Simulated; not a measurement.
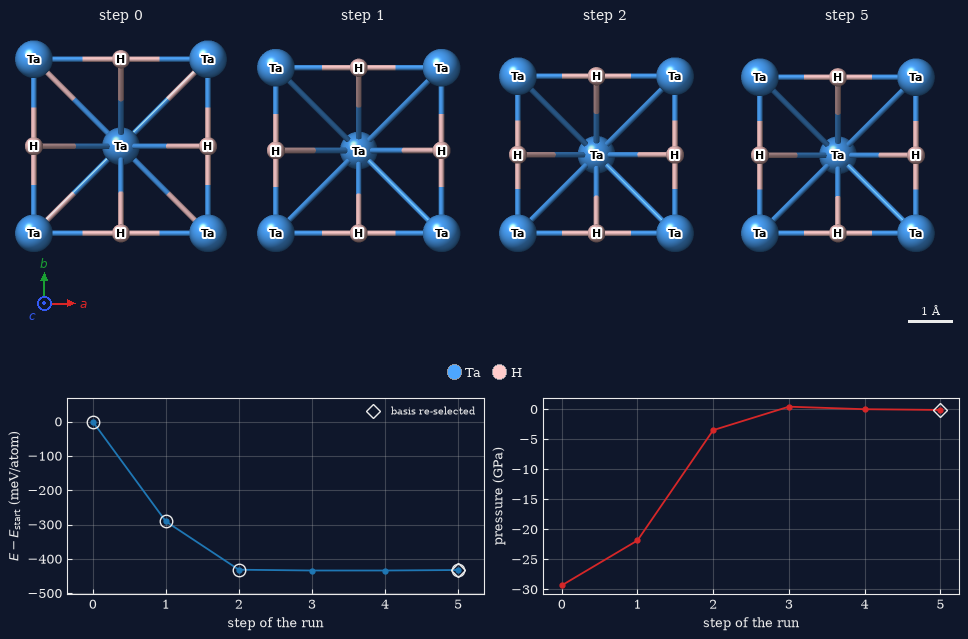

Frames of a relaxation of crystalline Ta2H3 (a generated structure, set up in Pm-3m) (coarse preliminary run), marked on the history of the run. Style: ball-and-stick. Shown: the cell of the calculation, along the c axis.

These are results of DFT PBE, scalar-relativistic, plane waves, PAW, not measurements. (plane-wave cutoff 420 eV; k-point mesh 4 × 4 × 4; occupations gaussian; smearing width 0.1 eV; no spin polarisation; cell and atoms relaxed; force threshold 0.04 eV/Å; at most 70 steps)

Question: What happens along the run?

Answer: The atoms keep their places relative to the cell (all moves are under 0.005 Å). Cell: a = b = c 3.985 → 3.572 Å (−10.4 %). Volume −28.0 %. Some distances before and after: Ta–Ta 3.451 → 3.093 Å, H–Ta 2.818 → 2.526 Å, H–Ta 1.993 → 1.786 Å. The space group stays Pm-3m (No. 221). After 4 accepted moves (5 points after the start) the energy has fallen by 432 meV per atom. All forces vanish by symmetry, so only the cell relaxes. The pressure goes from −29.33 to −0.12 GPa. The SCF was repeated once at an unchanged geometry on a basis and grid sized afresh for the cell, which shifted the energy by 1.4 meV per atom at most. Cost: 5.5 s on 1 thread of Arm Neoverse V1 (shared host), peak memory 0.29 GiB. Energy changes below include the shifts from bases selected anew. From step 0 to 1: volume −13.9 %, energy −291 meV per atom. From step 1 to 2: volume −14.6 %, energy −141 meV per atom. From step 2 to 5: volume −2.0 %, energy −0.9 meV per atom.

| step | E − E(0), meV/atom | pressure, GPa | volume, Å³/atom | note |
| --- | --- | --- | --- | --- |
| 0 | 0.00 | -29.33 | 12.657 |  |
| 1 | -290.69 | -21.85 | 10.894 |  |
| 2 | -431.44 | -3.49 | 9.304 |  |
| 3 | -433.72 | 0.42 | 9.093 |  |
| 4 | -433.73 | 0.00 | 9.114 |  |
| 5 | -432.32 | -0.12 | 9.114 | same geometry, new basis |

Limits of the set-up: the k-point mesh may be coarse for a cell with partly filled bands.
